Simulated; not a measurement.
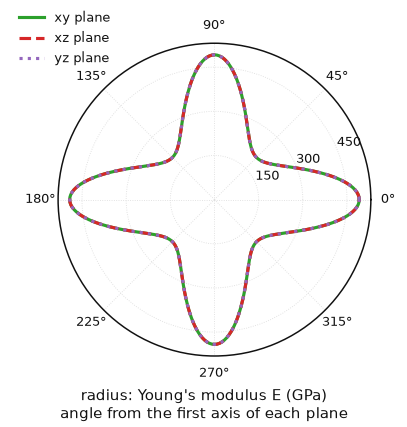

Plotted: Young's modulus as a function of direction in the xy, xz and yz planes.

How it was computed, with an electronic-structure code: elastic stress-strain coefficients at zero temperature from small strains of the given cell, Voigt order xx yy zz yz xz xy, Cartesian axes of the cell vectors; plane waves with PAW datasets, Γ-centred k mesh. Level: PBE, no spin polarisation.

For which of these solids was it computed?
A. SiO₂, Cc (No. 9), 15.6 Å³/atom, ions relaxed
B. LiCl, Fm-3m (No. 225), 17.1 Å³/atom, ions relaxed
C. ZrO₂, Fm-3m (No. 225), 11.2 Å³/atom, ions relaxed
D. CaO, Fm-3m (No. 225), 14.1 Å³/atom, ions relaxed

C, ZrO₂: E along x, y, z: 492, 492, 492 GPa. The others give: LiCl, E along x, y, z: 38.7, 38.7, 38.7 GPa; SiO₂, E along x, y, z: 66.6, 60.8, 66.3 GPa; CaO, E along x, y, z: 176, 176, 176 GPa.

For SiO₂, limits of the calculation: piezoelectric entries unresolved.

Time and hardware: 4 timed runs behind this (PBE elastic-constant; inputs of 2 to 12 atoms) took 5.2 s to 21 min of wall time each, on 1 to 4 threads of various Arm Neoverse and Intel Xeon processors. The hosts were shared, and the program was a development build.
